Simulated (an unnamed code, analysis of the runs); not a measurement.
# A homologous series of junctions, from 1,4-phenylene with direct metal-carbon ends, between Au (111) faces with adatoms, part 2 of 4

Aim: the decay constant of the conductance with molecular length.

unnamed code; DFT PBE, plane waves, PAW; relaxation of a junction, electrodes held but for their tips (the session's first sound run).

So far. Step 2 (Relaxation of the scattering region, 84 atoms, units 1): The largest force component on a free atom ends at 0.019 eV/Å, under the limit of 0.05. The apex atoms end 6.89 Å apart, and their nearest bridge atoms lie at 2.03 Å (Au–C) and 2.03 Å (Au–C).

### Step 3. The open system, 84 atoms, units 1

This step: DFT PBE, plane waves, PAW; transmission of a junction between electrodes (unnamed code).

The cell is now read as a scatterer between two semi-infinite leads, named by two sites one period apart. The scattering states in its self-consistent potential are matched to the leads' states at each energy. A mesh across the current samples the surface zone of the faces.

input.yaml reads:

```yaml
crystal:
  lattice:
    - [8.8246926292, 0.0, 0.0]
    - [4.4123463146, 7.6424079975, 0.0]
    - [0.0, 0.0, 28.1609966707]
  atoms:
    - { symbol: Au, position: [0.722222222, 0.722222222, -1.4e-09] }
    - { symbol: Au, position: [0.722222222, 0.055555556, -1.4e-09] }
    - { symbol: Au, position: [0.722222222, 0.388888889, -1.4e-09] }
    - { symbol: Au, position: [0.055555556, 0.722222222, -1.4e-09] }
    - { symbol: Au, position: [0.0555555555, 0.055555556, -1.4e-09] }
    - { symbol: Au, position: [0.0555555555, 0.388888889, -1.4e-09] }
    - { symbol: Au, position: [0.388888889, 0.722222222, -1.4e-09] }
    - { symbol: Au, position: [0.3888888885, 0.055555556, -1.4e-09] }
    - { symbol: Au, position: [0.388888889, 0.388888889, -1.4e-09] }
    - { symbol: Au, position: [0.8333333335, 0.833333333, 0.0852873606] }
    - { symbol: Au, position: [0.833333333, 0.166666667, 0.0852873606] }
    - { symbol: Au, position: [0.833333333, 0.5, 0.0852873606] }
    - { symbol: Au, position: [0.166666667, 0.833333333, 0.0852873606] }
    - { symbol: Au, position: [0.1666666665, 0.166666667, 0.0852873606] }
    - { symbol: Au, position: [0.166666667, 0.5, 0.0852873606] }
    - { symbol: Au, position: [0.5, 0.833333333, 0.0852873606] }
    - { symbol: Au, position: [0.5, 0.166666667, 0.0852873606] }
    - { symbol: Au, position: [0.5, 0.5, 0.0852873606] }
    - { symbol: Au, position: [0.9444444445, 0.944444444, 0.1705747226] }
    - { symbol: Au, position: [0.944444444, 0.277777778, 0.1705747226] }
    - { symbol: Au, position: [0.9444444445, 0.611111111, 0.1705747226] }
    - { symbol: Au, position: [0.277777778, 0.944444444, 0.1705747226] }
    - { symbol: Au, position: [0.277777778, 0.277777778, 0.1705747226] }
    - { symbol: Au, position: [0.277777778, 0.611111111, 0.1705747226] }
    - { symbol: Au, position: [0.6111111115, 0.944444444, 0.1705747226] }
    - { symbol: Au, position: [0.611111111, 0.277777778, 0.1705747226] }
    - { symbol: Au, position: [0.611111111, 0.611111111, 0.1705747226] }
    - { symbol: Au, position: [0.0555555555, 0.055555556, 0.2558620846] }
    - { symbol: Au, position: [0.0555555555, 0.388888889, 0.2558620846] }
    - { symbol: Au, position: [0.055555556, 0.722222222, 0.2558620846] }
    - { symbol: Au, position: [0.3888888885, 0.055555556, 0.2558620846] }
    - { symbol: Au, position: [0.388888889, 0.388888889, 0.2558620846] }
    - { symbol: Au, position: [0.388888889, 0.722222222, 0.2558620846] }
    - { symbol: Au, position: [0.722222222, 0.055555556, 0.2558620846] }
    - { symbol: Au, position: [0.722222222, 0.388888889, 0.2558620846] }
    - { symbol: Au, position: [0.722222222, 0.722222222, 0.2558620846] }
    - { symbol: Au, position: [0.4987623217, 0.5024753566, 0.3350987918] }
    - { symbol: C, position: [0.4998318646, 0.5003362707, 0.4072921553] }
    - { symbol: C, position: [0.3629950483, 0.5001951609, 0.4324484754] }
    - { symbol: C, position: [0.3631902093, 0.4998048391, 0.4822641597] }
    - { symbol: C, position: [0.5001681354, 0.4996637293, 0.5074204799] }
    - { symbol: C, position: [0.6370049517, 0.4998048391, 0.4822641597] }
    - { symbol: C, position: [0.6368097907, 0.5001951609, 0.4324484754] }
    - { symbol: H, position: [0.2543720136, 0.5004044048, 0.4138908577] }
    - { symbol: H, position: [0.2547764184, 0.4995955952, 0.5008217774] }
    - { symbol: H, position: [0.7456279864, 0.4995955952, 0.5008217774] }
    - { symbol: H, position: [0.7452235816, 0.5004044048, 0.4138908577] }
    - { symbol: Au, position: [0.5012376783, 0.4975246434, 0.5796138433] }
    - { symbol: Au, position: [0.277777778, 0.277777778, 0.6588505506] }
    - { symbol: Au, position: [0.277777778, 0.611111111, 0.6588505506] }
    - { symbol: Au, position: [0.277777778, 0.944444444, 0.6588505506] }
    - { symbol: Au, position: [0.611111111, 0.277777778, 0.6588505506] }
    - { symbol: Au, position: [0.611111111, 0.611111111, 0.6588505506] }
    - { symbol: Au, position: [0.6111111115, 0.944444444, 0.6588505506] }
    - { symbol: Au, position: [0.944444444, 0.277777778, 0.6588505506] }
    - { symbol: Au, position: [0.9444444445, 0.611111111, 0.6588505506] }
    - { symbol: Au, position: [0.9444444445, 0.944444444, 0.6588505506] }
    - { symbol: Au, position: [0.388888889, 0.388888889, 0.7441379126] }
    - { symbol: Au, position: [0.388888889, 0.722222222, 0.7441379126] }
    - { symbol: Au, position: [0.3888888885, 0.055555556, 0.7441379126] }
    - { symbol: Au, position: [0.722222222, 0.388888889, 0.7441379126] }
    - { symbol: Au, position: [0.722222222, 0.722222222, 0.7441379126] }
    - { symbol: Au, position: [0.722222222, 0.055555556, 0.7441379126] }
    - { symbol: Au, position: [0.0555555555, 0.388888889, 0.7441379126] }
    - { symbol: Au, position: [0.055555556, 0.722222222, 0.7441379126] }
    - { symbol: Au, position: [0.0555555555, 0.055555556, 0.7441379126] }
    - { symbol: Au, position: [0.5, 0.5, 0.8294252746] }
    - { symbol: Au, position: [0.5, 0.833333333, 0.8294252746] }
    - { symbol: Au, position: [0.5, 0.166666667, 0.8294252746] }
    - { symbol: Au, position: [0.833333333, 0.5, 0.8294252746] }
    - { symbol: Au, position: [0.8333333335, 0.833333333, 0.8294252746] }
    - { symbol: Au, position: [0.833333333, 0.166666667, 0.8294252746] }
    - { symbol: Au, position: [0.166666667, 0.5, 0.8294252746] }
    - { symbol: Au, position: [0.166666667, 0.833333333, 0.8294252746] }
    - { symbol: Au, position: [0.1666666665, 0.166666667, 0.8294252746] }
    - { symbol: Au, position: [0.611111111, 0.611111111, 0.9147126366] }
    - { symbol: Au, position: [0.6111111115, 0.944444444, 0.9147126366] }
    - { symbol: Au, position: [0.611111111, 0.277777778, 0.9147126366] }
    - { symbol: Au, position: [0.9444444445, 0.611111111, 0.9147126366] }
    - { symbol: Au, position: [0.9444444445, 0.944444444, 0.9147126366] }
    - { symbol: Au, position: [0.944444444, 0.277777778, 0.9147126366] }
    - { symbol: Au, position: [0.277777778, 0.611111111, 0.9147126366] }
    - { symbol: Au, position: [0.277777778, 0.944444444, 0.9147126366] }
    - { symbol: Au, position: [0.277777778, 0.277777778, 0.9147126366] }
kpoints:
  mp_grid: { grid: [4, 4, 1] }
scf:
  occupations: { method: fermi_dirac, width: 0.1 }
hamiltonian:
  xc: pbe
output:
  transmission: { leads: [[75, 0]], e_range: [-0.7, 0.7], de: 0.035, kmesh: [4, 4] }
  dos: { projected: true, e_range: [-5, 4] }
  write_potential: true
  write_density: true
  volumetric_format: npy
```

Started as:

```console
> dft run input.yaml --threads 16 --pin off --max-ram 61440MiB --backend cuda --events-out ev --progress --plain --runs-dir out --max-vram 78GiB
```

Numbers of over 12 decimals in the logs are rounded to 6 here.

Output:

```text
[...]
Crystal: 84 atoms, lattice volume = 1899.231 Å³
Basis set: ecut = 420 eV, 37169 PW (Γ)
Bands: 861, of which v1, the nominal top of the filled ones, is band 717 counted from 1 (716 counted from 0)
Symmetry: 4 space group operations
[...]
k-points: 7 of 16
[...]
SCF iter   1: F=—  HF=-974611.885811 eV  |F-HF|=—  |Δ(HF+E_count)|=         —  Δρ=4.37e-3  dr2=1.76e1  ethr=1.77e-3  ⟨swp⟩=5.1  Hψ=21207  notcnv=0  defer=701
[...]
SCF iter   9: F=-974611.422347 eV  HF=-974611.422347 eV  |F-HF|=2.77e-8  |Δ(HF+E_count)|=   6.89e-8  Δρ=1.23e-6  dr2=5.39e-8  ethr=6.97e-12  ⟨swp⟩=14.4  Hψ=30330  notcnv=0
SCF 1 converged in 9 iterations: F = -974611.422347 eV  dr2 = 5.39e-8
[...]
transmission: 35 of 308 steps passed
transmission: 65 of 308 steps passed
[...]
transmission: 308 of 308 steps passed
[...]
SCF converged after 9 iterations
[...]
--- Transmission ---
  basis      : 595 plane waves across, 44 finite elements along
  points     : 7, standing for a mesh of 4 x 4
  on the GPU : 6 of these points; the CPU solved the others: they were too small for the GPU, or it had no memory for them, could not solve them or had refused or failed an earlier call
  filling    : by the input's occupations and mesh, since the crystals that have channels conduct as metals do. If one of these is a semiconductor, that mesh has misplaced its level
  energies   : 41 from -0.700000 to 0.700000 eV about the Fermi level, 0.035000 eV apart; the leads are filled to 0.000000 eV, and channels, transmission and decay are at 0.000000 eV
  crystal 0  : Au9, at the sites [75, 0], period 2.4018 Å, over 19.21 Å; its Hamiltonian steps by up to 20.2 meV
    offset         : up to 0.0000 Å between an atom of the period and one for which it stands
    filled         : 1.5 meV over the level at which it is neutral
    channels       : 7.687500e0 a spin
    conductance    : 8.8310e14 S/m² at 300 K; may be off by some 0.0 % by where its bands' edges are placed, 11.3 % from the k-mesh, 0.0 % from the distance to neutral
  junction   : crystal 0 to crystal 0, -0.50 to 25.26 Å
    transmission   : 1.484698e-1 a spin
    conductance    : 1.7327e13 S/m² at 300 K (1.6751e13 on every other point, 1.7272e13 on every other energy)
    error estimate : 0.3 % from the energy spacing and 0.3 % from band edges of the leads and from resonances (wavevectors taken as independent; lower de), 10.4 % from the k-mesh, 9.5 % from the steps of its leads' Hamiltonians or their offsets (lay more layers), 0.3 % from the distance to neutral
    resistance     : 5.6580e-2 Ω µm² beyond half of each lead's own
```

It took 5.3 min on 1 × NVIDIA GB200 with 16 threads of Arm Neoverse V2, shared host; peak memory 16 GiB; 58 min of CPU time.

Numbers from this step:

* energy at zero smearing: -974610.9329 eV
* transmission at the energy nearest the Fermi level, one spin: 0.1485
* step of the lead's Hamiltonian: 20.2 meV
* conductance of the junction: 0.1508 G₀
* conductance of the bulk lead, a 3×3 cell, mean over the mesh: 7.687 G₀
* channels of the bulk lead, one spin, mean over the mesh: 7.688

Table of transmission, one spin by energy, zero at the Fermi level:

| energy (eV) | transmission, one spin |
| --- | --- |
| -0.700 | 0.749 |
| -0.630 | 0.607 |
| -0.525 | 0.459 |
| -0.455 | 0.385 |
| -0.385 | 0.329 |
| -0.280 | 0.262 |
| -0.210 | 0.227 |
| -0.140 | 0.198 |
| -0.035 | 0.159 |
| 0.000 | 0.148 |
| 0.035 | 0.138 |
| 0.105 | 0.153 |
| 0.140 | 0.126 |
| 0.210 | 0.0873 |
| 0.280 | 0.0784 |
| 0.385 | 0.0887 |
| 0.420 | 0.231 |
| 0.455 | 0.124 |
| 0.490 | 0.158 |
| 0.525 | 0.0530 |
| 0.630 | 0.0384 |
| 0.700 | 0.0355 |

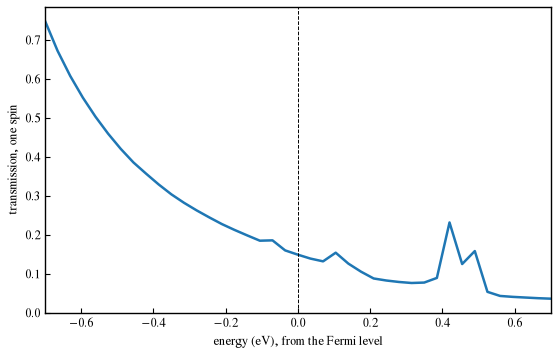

Transmission, one spin against energy.

Open channels of the lead, one spin against energy, zero at the Fermi level:

| energy (eV) | open channels of the lead, one spin |
| --- | --- |
| -0.700 | 5.69 |
| -0.630 | 5.81 |
| -0.525 | 5.81 |
| -0.455 | 5.81 |
| -0.385 | 6.56 |
| -0.280 | 7.69 |
| -0.210 | 7.69 |
| -0.140 | 7.69 |
| -0.035 | 7.69 |
| 0.000 | 7.69 |
| 0.035 | 7.69 |
| 0.140 | 7.69 |
| 0.210 | 7.31 |
| 0.280 | 7.31 |
| 0.385 | 7.31 |
| 0.455 | 7.31 |
| 0.525 | 7.31 |
| 0.630 | 7.31 |
| 0.700 | 7.31 |

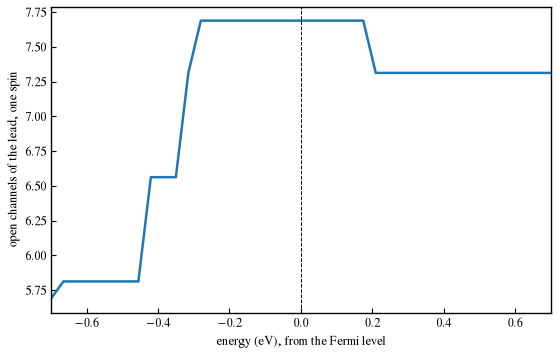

Open channels of the lead, one spin against energy.

The planar mean of the electrostatic potential energy, less the Fermi level oscillates, so the rows of the table below give means over windows of 2.35 Å about each position, cut where the curve ends. Its maxima inside the range that stand out by 2 % of the span (Å: eV): 1.3: 0.636, 3.7: 0.856, 6.0: 0.969, 8.7: 3.25, 10.7: 4.82, 12.8: 4.24, 15.3: 4.79, 19.8: 0.911, 22.1: 0.935, 24.5: 0.844, 27.0: 0.905. Its minima: 2.3: -16.1, 4.8: -16.2, 7.2: -16.0, 9.4: 2.83, 11.9: 2.22, 13.9: 2.23, 18.6: -15.9, 20.8: -15.9, 23.5: -15.9, 25.8: -16.2.

Planar mean of the electrostatic potential energy, less the Fermi level against z; means over each step:

| z (Å) | planar mean of the electrostatic potential energy, less the Fermi level (eV) |
| --- | --- |
| 1.18 | -7.66 |
| 3.53 | -7.67 |
| 5.88 | -7.63 |
| 8.23 | -3.45 |
| 10.58 | 3.76 |
| 12.93 | 2.95 |
| 15.28 | 3.78 |
| 17.63 | -4.12 |
| 19.98 | -7.67 |
| 22.33 | -7.66 |
| 24.68 | -7.66 |
| 27.03 | -6.98 |

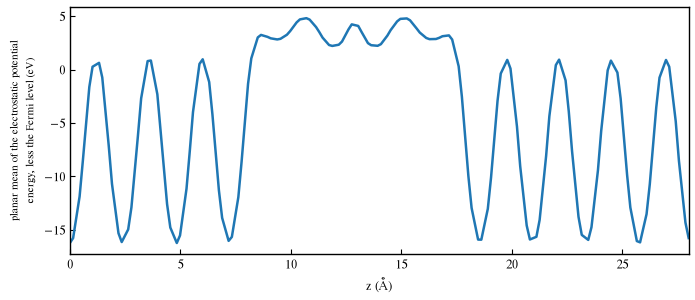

Planar mean of the electrostatic potential energy, less the Fermi level against z.

By hand: the program gives 1.7327 × 10^13 S/m² over the cell's cross-section of 67.44 Å² = 6.744 × 10^-19 m², so one cell conducts 1.169 × 10^-5 S. Divided by G0 = 2e²/h = 7.748 × 10^-5 S this is 0.151 G0, a resistance of 85.6 kΩ.

The conductance is 0.151 G₀. The value hangs on where a semilocal functional puts the molecule's levels, which is known only roughly. The lead's Hamiltonian steps by 20.2 meV, which the program lets pass, though it counts in the error estimate. The largest term of the program's error estimate is 10 %, from the k-mesh.

### Step 4. Landauer integrals, 84 atoms

This step: Landauer integrals over the computed T(E), interpolated linearly between its energies (analysis of the runs above).

Conductance and thermopower are moments of T(E) over the thermal window; sliding the window along E stands for a gate that leaves T(E) rigid.

Numbers from this step:

```
conductance at 300 K, interpolated from T(E) : 0.1517 G₀
thermopower at 300 K                         : 13.98 μV/K
Lorenz number over L0                        : 1.038
```

T(E) held rigid; rough near sharp steps of T(E). Table of conductance at 300 K by shift of the leads' level:

| shift of the leads' level (eV) | conductance at 300 K (G₀) |
| --- | --- |
| -0.350 | 0.306 |
| -0.300 | 0.275 |
| -0.250 | 0.248 |
| -0.200 | 0.224 |
| -0.150 | 0.203 |
| -0.100 | 0.186 |
| -0.050 | 0.169 |
| 0.000 | 0.152 |
| 0.050 | 0.141 |
| 0.100 | 0.136 |
| 0.150 | 0.119 |
| 0.200 | 0.0978 |
| 0.250 | 0.0850 |
| 0.300 | 0.0819 |
| 0.350 | 0.0948 |

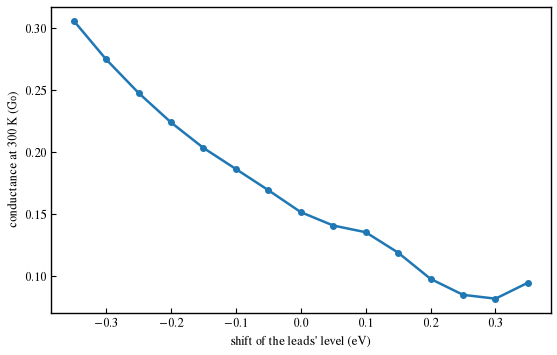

Conductance at 300 K against shift of the leads' level.

T(E) held rigid; rough near sharp steps of T(E). Table of thermopower at 300 K by shift of the leads' level:

| shift of the leads' level (eV) | thermopower at 300 K (μV/K) |
| --- | --- |
| -0.350 | 16.2 |
| -0.300 | 15.5 |
| -0.250 | 15.1 |
| -0.200 | 14.6 |
| -0.150 | 13.6 |
| -0.100 | 13.0 |
| -0.050 | 15.5 |
| 0.000 | 14.0 |
| 0.050 | 8.14 |
| 0.100 | 11.0 |
| 0.150 | 24.2 |
| 0.200 | 25.3 |
| 0.250 | 13.0 |
| 0.300 | -7.30 |
| 0.350 | -37.8 |

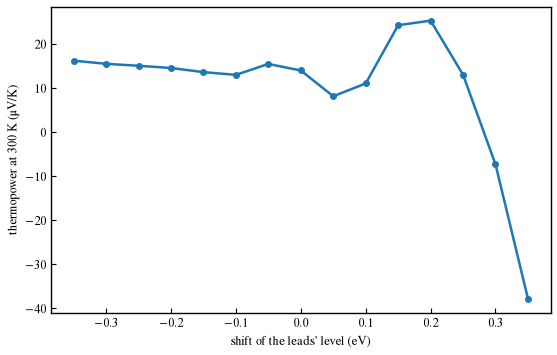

Thermopower at 300 K, plotted against shift of the leads' level.

The two levels move by half the bias each and T(E) is held rigid. Table of current from the zero-bias T(E) by bias:

| bias (V) | current from the zero-bias T(E) (μA) |
| --- | --- |
| 0.000 | 0 |
| 0.100 | 1.18 |
| 0.200 | 2.41 |
| 0.300 | 3.66 |
| 0.400 | 4.91 |
| 0.500 | 6.17 |
| 0.600 | 7.50 |
| 0.700 | 8.96 |
| 0.800 | 10.7 |

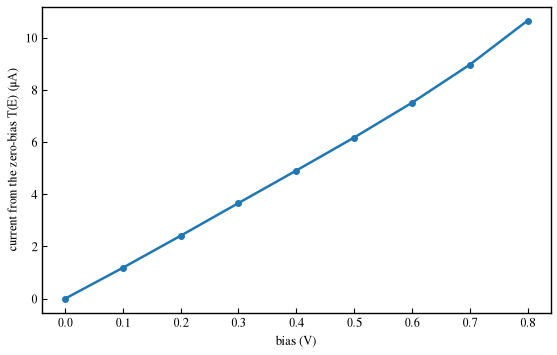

Current from the zero-bias T(E) against bias.

By hand, Mott's formula: S = −(π²k²T/3e) d ln T/dE, and π²k²T/3e = 7.33 μV/K × eV at 300 K. The computed T is 0.185 at -0.070 eV and 0.131 at +0.070 eV, so d ln T/dE ≈ -2.46 per eV and S ≈ 18.0 μV/K, against 14.0 from the integrals. The two differ since ln T is not straight over the thermal window.

The thermopower is 14.0 μV/K. The Lorenz ratio is 1.04, where the Wiedemann-Franz law gives 1. These values rest on a semilocal level alignment and on the mesh across the current. Moving the level by up to 0.1 eV either way gives 8.1 to 15 μV/K.

(Continued in part 3 of 4.)

[Logs are printed without paths, hosts, clocks, repeated set-up lines and the standing remarks that a program may print on its own settings, such as how far it seeks lower states.]

[Hosts, paths, dates, database ids (printed as entryN), source tags and the programs' standing remarks are cut or masked in the printed files.]
